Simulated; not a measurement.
**Band-structure calculation of ZnCdSe$_{2}$ (part 2 of 2)**

ZnCdSe$_{2}$ (P-4m2, 4 atoms in the cell); DFT, r2SCAN, plane waves, PAW, no spin polarisation; cutoff 500 eV, 6×6×4 k-mesh, fixed occupations. The structure was built on a prototype by a generator; it need not be a known phase. The geometry comes from this level: r2SCAN (a point of a series of strains). It belongs to a series of runs on one base structure; here: uniaxial_z strain -0.6%.

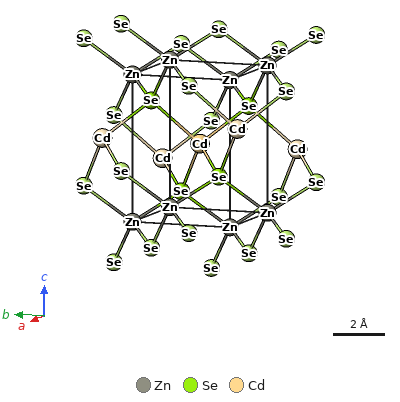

Fig. 1: The structure as given in the input (ball-and-stick view of the cell of the calculation, seen at an oblique angle; neighbours outside the cell are drawn fainter).

## File rho_z.tsv
```
# z_ang	rho[e/angstrom^3]
# format = dft-planar-average/11
# lattice	4.150602075	0.000000000	0.000000000
# lattice	0.000000000	4.150602075	0.000000000
# lattice	0.000000000	0.000000000	5.918450193
# sites	4
# site	30	0.000000000	0.000000000	0.000000000
# site	34	0.000000000	2.075301037	1.337822643
# site	48	2.075301037	2.075301037	2.959225097
# site	34	2.075301037	0.000000000	4.580627551
0.000000	9.863990e-1
0.131521	8.578456e-1
0.263042	5.949640e-1
0.394563	3.881386e-1
0.526084	2.922988e-1
0.657606	2.772283e-1
0.789127	3.268701e-1
0.920648	4.613090e-1
1.052169	7.028106e-1
1.183690	9.931576e-1
1.315211	1.160927e0
1.446732	1.071366e0
1.578253	7.966018e-1
1.709775	5.205708e-1
1.841296	3.436121e-1
1.972817	2.603724e-1
2.104338	2.420992e-1
2.235859	2.815408e-1
2.367380	3.904364e-1
2.498901	5.784456e-1
2.630422	8.225430e-1
2.761943	1.059483e0
2.893465	1.207353e0
3.024986	1.207353e0
3.156507	1.059483e0
3.288028	8.225430e-1
3.419549	5.784456e-1
3.551070	3.904364e-1
3.682591	2.815408e-1
3.814112	2.420992e-1
3.945633	2.603724e-1
4.077155	3.436121e-1
4.208676	5.205708e-1
4.340197	7.966018e-1
4.471718	1.071366e0
4.603239	1.160927e0
4.734760	9.931576e-1
4.866281	7.028106e-1
4.997802	4.613090e-1
5.129324	3.268701e-1
5.260845	2.772283e-1
5.392366	2.922988e-1
5.523887	3.881386e-1
5.655408	5.949640e-1
5.786929	8.578456e-1
```

## File v_z.tsv
```
# z_ang	v_es[eV]	v_tot[eV]
# format = dft-planar-average/11
# xc	r2scan
# density_cutoff_ev	2000
# datasets	Zn=:simpson_from_first_knot:soft:shift=0	Se=:simpson_from_first_knot:soft:shift=0	Cd=:simpson_from_first_knot:soft:shift=0
# lattice	4.150602075	0.000000000	0.000000000
# lattice	0.000000000	4.150602075	0.000000000
# lattice	0.000000000	0.000000000	5.918450193
# sites	4
# site	30	0.000000000	0.000000000	0.000000000
# site	34	0.000000000	2.075301037	1.337822643
# site	48	2.075301037	2.075301037	2.959225097
# site	34	2.075301037	0.000000000	4.580627551
0.000000	4.830428e0	-4.983148e0
0.131521	4.912191e0	-4.856268e0
0.263042	5.125687e0	-4.567231e0
0.394563	5.310993e0	-4.251696e0
0.526084	5.364876e0	-4.110474e0
0.657606	5.488740e0	-3.979965e0
0.789127	5.838268e0	-3.691258e0
0.920648	6.245712e0	-3.395123e0
1.052169	6.475810e0	-3.266686e0
1.183690	6.584834e0	-3.259591e0
1.315211	6.664157e0	-3.188529e0
1.446732	6.692960e0	-3.090578e0
1.578253	6.680115e0	-2.968359e0
1.709775	6.637340e0	-2.816289e0
1.841296	6.591919e0	-2.684348e0
1.972817	6.552085e0	-2.584208e0
2.104338	6.547762e0	-2.521237e0
2.235859	6.540839e0	-2.595606e0
2.367380	6.354589e0	-2.934474e0
2.498901	5.979667e0	-3.512892e0
2.630422	5.572049e0	-4.097579e0
2.761943	5.227778e0	-4.566606e0
2.893465	5.026314e0	-4.833331e0
3.024986	5.026314e0	-4.833331e0
3.156507	5.227778e0	-4.566606e0
3.288028	5.572049e0	-4.097579e0
3.419549	5.979667e0	-3.512892e0
3.551070	6.354589e0	-2.934474e0
3.682591	6.540839e0	-2.595606e0
3.814112	6.547762e0	-2.521237e0
3.945633	6.552085e0	-2.584208e0
4.077155	6.591919e0	-2.684348e0
4.208676	6.637340e0	-2.816289e0
4.340197	6.680115e0	-2.968359e0
4.471718	6.692960e0	-3.090578e0
4.603239	6.664157e0	-3.188529e0
4.734760	6.584834e0	-3.259591e0
4.866281	6.475810e0	-3.266686e0
4.997802	6.245712e0	-3.395123e0
5.129324	5.838268e0	-3.691258e0
5.260845	5.488740e0	-3.979965e0
5.392366	5.364876e0	-4.110474e0
5.523887	5.310993e0	-4.251696e0
5.655408	5.125687e0	-4.567231e0
5.786929	4.912191e0	-4.856268e0
```

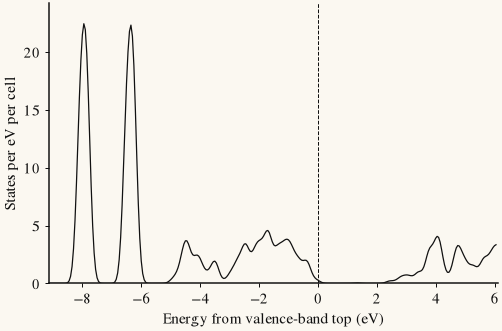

Fig. 2: Density of states (the curve is built from the levels of the k mesh with Gaussians 0.3 eV wide, which also blur the band edges), with energies from the valence-band top. There is a gap of 1.33 eV on the k-point mesh. Small ripples come from the finite k-point mesh.

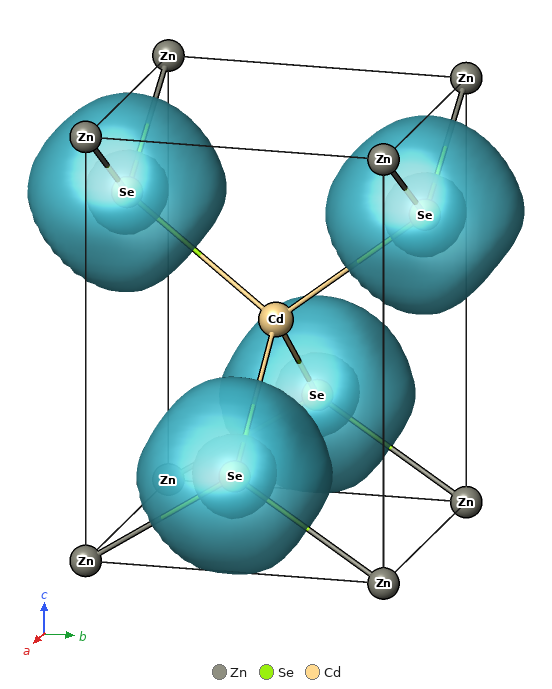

Fig. 3: Isosurface of the electron localisation function at 0.65 (cyan), seen slightly off an axis. Only the valence region is drawn (cores and ρ < 0.01 e/Å³ removed). Sticks mark near contacts. The outline is the cell set on symmetry axes. Values along some short contacts: Zn–Se (2.47 Å): the ELF is about 0.60 at the midpoint. Cd–Se (2.63 Å): the ELF is about 0.40 at the midpoint. In a PAW calculation such maps are meaningful between the atoms, not at the nuclei.

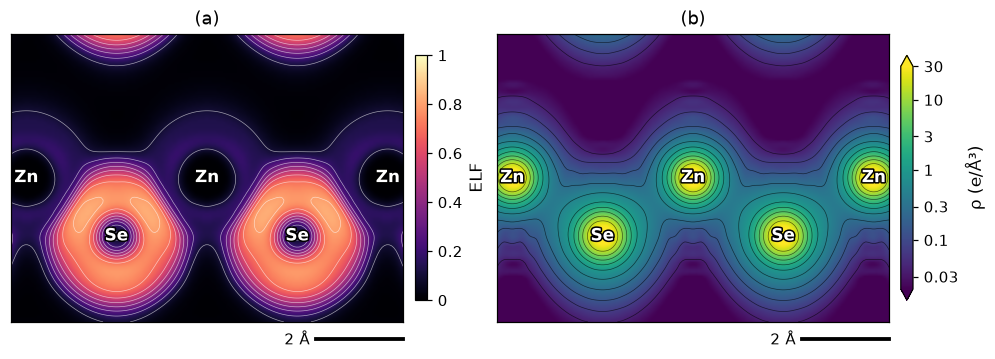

Fig. 4: (a) electron localisation function; (b) valence charge density (pseudo) on the (010) plane of the conventional cell. Atoms in the plane: Zn and Se. Zn–Se (2.47 Å): ρ is about 0.45 e/Å³ halfway; the ELF is about 0.60 at the midpoint. Away from the nuclei the density in this plane falls to 0.005 e/Å³ at its lowest.

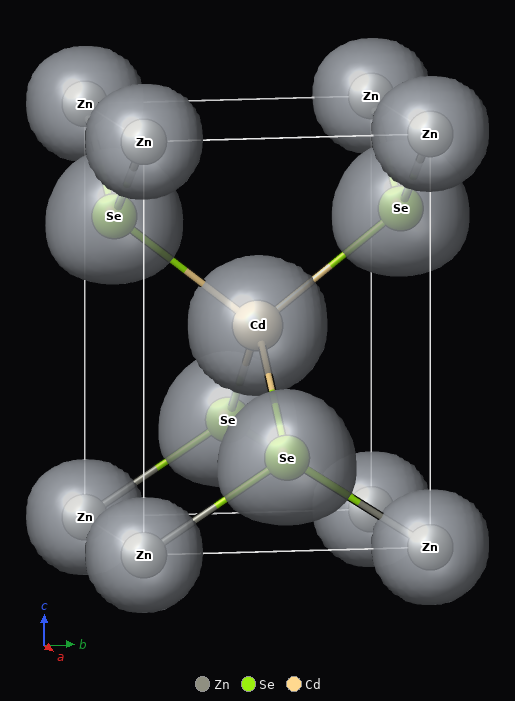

Fig. 5: Isosurface of the valence electron density at 0.6 e/Å³ (grey), seen slightly off an axis. Sticks mark near contacts. The outline is the cell set on symmetry axes. At this value the density breaks into separate islands; it holds about 80 % of the electrons treated as valence (semicore included). It is pinched off along the Zn–Se (2.47 Å) and Cd–Se (2.63 Å) contacts. On the grid the lowest density along these lines, outside the cores, is 0.41 e/Å³ (Zn–Se, 2.47 Å) and 0.38 e/Å³ (Cd–Se, 2.63 Å).

This output came from the following input.

## Input file
```yaml
crystal:
  lattice:
    - [4.1506020747, 0.0, 0.0]
    - [0.0, 4.1506020747, 0.0]
    - [0.0, 0.0, 5.9184501934]
  atoms:
    - { symbol: Zn, position: [0.0, 0.0, 0.0] }
    - { symbol: Se, position: [0.0, 0.5, 0.2260427306] }
    - { symbol: Cd, position: [0.5, 0.5, 0.5] }
    - { symbol: Se, position: [0.5, 0.0, 0.7739572694] }
kpoints:
  mp_grid: { grid: [6, 6, 4] }
  band_path:
    path:
      - [0.0, 0.0, 0.0]
      - [0.0, 0.5, 0.0]
      - [0.5, 0.5, 0.0]
      - [0.0, 0.0, 0.5]
      - [0.0, 0.5, 0.5]
      - [0.5, 0.5, 0.5]
    npoints: 1
hamiltonian:
  xc: r2scan
scf:
  occupations: { method: fixed }
  n_extra_bands: 5
output:
  forces: true
  stress: true
  eigenvalues: true
  write_density: true
  write_potential: true
  elf: true
  volumetric_format: npy
```

Run as:
```bash
dft run input.yaml --threads 4 --pin off --max-ram 3686MiB --backend cpu --events-out ev --progress --plain --runs-dir out
```

## Results in brief

| quantity | value |
| --- | --- |
| outcome | converged |
| space group (tolerance 0.01 Å) | P-4m2 (115) |
| electrons treated | 64 |
| free energy | −22553.2713 eV |
| Fermi energy | 6.869 eV |
| gap on the k-point mesh | 1.33 eV |
| pressure | 0.35 GPa |
| largest force (length of the vector) | 0.002 eV/Å |
| hardware | 4 threads of Arm Neoverse V1, 24 GiB of memory available, shared host |
| wall time | 9.3 s (CPU time 36 s) |
| peak memory | 0.6 GiB |
